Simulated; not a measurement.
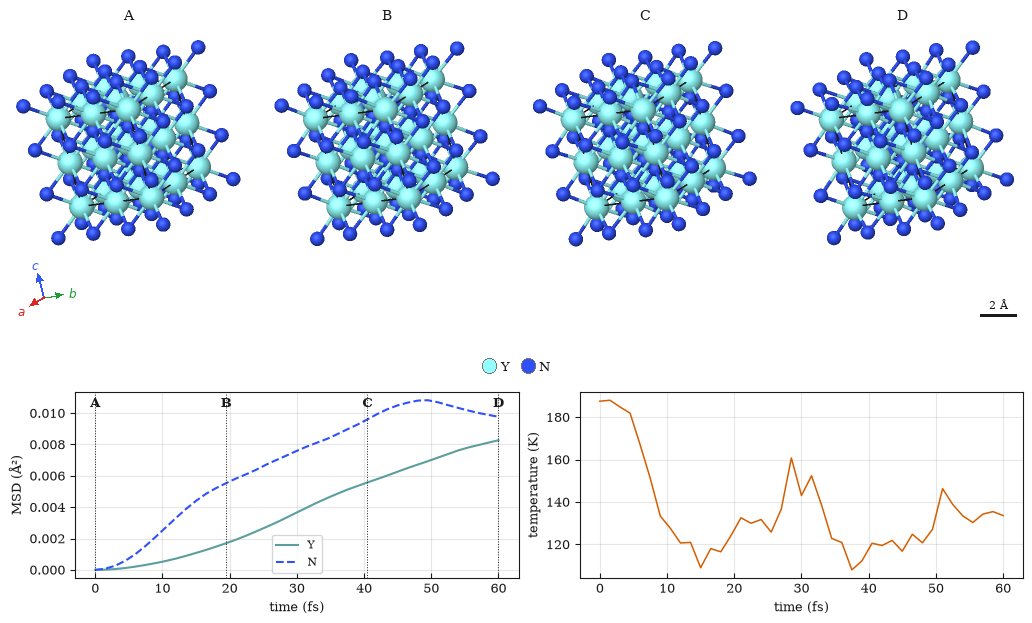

Molecular dynamics of a 16-atom cell of YN (built on the rocksalt type), 60 fs long. Frames (A at 0 fs, B at 19.5 fs, C at 40 fs, D at 60 fs) and the history of the run. Style: ball-and-stick. Shown: the reduced simulation cell, slightly off an axis. Bonds to atoms that aren't drawn are left out. Lengths and directions refer to the drawn axes.

Computed with DFT, r2SCAN, plane waves, PAW. Set-up: plane-wave cutoff 500 eV; k-point mesh 2 × 2 × 2; Fermi-Dirac smearing 0.02 eV; Langevin thermostat (NVT); set temperature 200 K; time step 1.5 fs.

Input
```yaml
crystal:
  lattice:
    - [0.0, 4.8960962849, 4.8960962849]
    - [4.8960962849, 0.0, 4.8960962849]
    - [4.8960962849, 4.8960962849, 0.0]
  atoms:
    - { symbol: "Y", position: [0.0, 0.0, 0.0] }
    - { symbol: "N", position: [0.25, 0.25, 0.25] }
    - { symbol: "Y", position: [0.0, 0.0, 0.5] }
    - { symbol: "N", position: [0.25, 0.25, 0.75] }
    - { symbol: "Y", position: [0.0, 0.5, 0.0] }
    - { symbol: "N", position: [0.25, 0.75, 0.25] }
    - { symbol: "Y", position: [0.0, 0.5, 0.5] }
    - { symbol: "N", position: [0.25, 0.75, 0.75] }
    - { symbol: "Y", position: [0.5, 0.0, 0.0] }
    - { symbol: "N", position: [0.75, 0.25, 0.25] }
    - { symbol: "Y", position: [0.5, 0.0, 0.5] }
    - { symbol: "N", position: [0.75, 0.25, 0.75] }
    - { symbol: "Y", position: [0.5, 0.5, 0.0] }
    - { symbol: "N", position: [0.75, 0.75, 0.25] }
    - { symbol: "Y", position: [0.5, 0.5, 0.5] }
    - { symbol: "N", position: [0.75, 0.75, 0.75] }
kpoints:
  mp_grid: { grid: [2, 2, 2] }
hamiltonian:
  xc: r2scan
scf:
  occupations: { method: fermi_dirac, width: 0.02 }
md:
  ensemble: nvt_langevin
  temperature: 200
  timestep: 1.5
  n_steps: 40
  initial_velocities: maxwell_boltzmann
  seed: 687
```

Command:
```bash
dft run input.yaml --threads 4 --pin off --max-ram 3686MiB --backend cpu --events-out ev --progress --plain --runs-dir out
```

**What do the frames and curves show?**

In the second half of the run the atoms are, in the root-mean-square, this far from where they began (common drift taken out): N 0.10 Å, Y 0.08 Å. The run lasts only 60 fs, too short to tell vibration from diffusion. Over the second half the temperature averages 129 K (spread ±11 K). That is still far from the set 200 K: the thermostat hasn't settled it within this run. The potential energy still changes at the end, so equilibrium isn't shown. The potential energy in the second half lies on average 15.6 meV per atom above the first frame.

Cost: 7.5 min on 4 threads of Arm Neoverse N1, with other jobs on the host, peak memory 1.6 GiB.
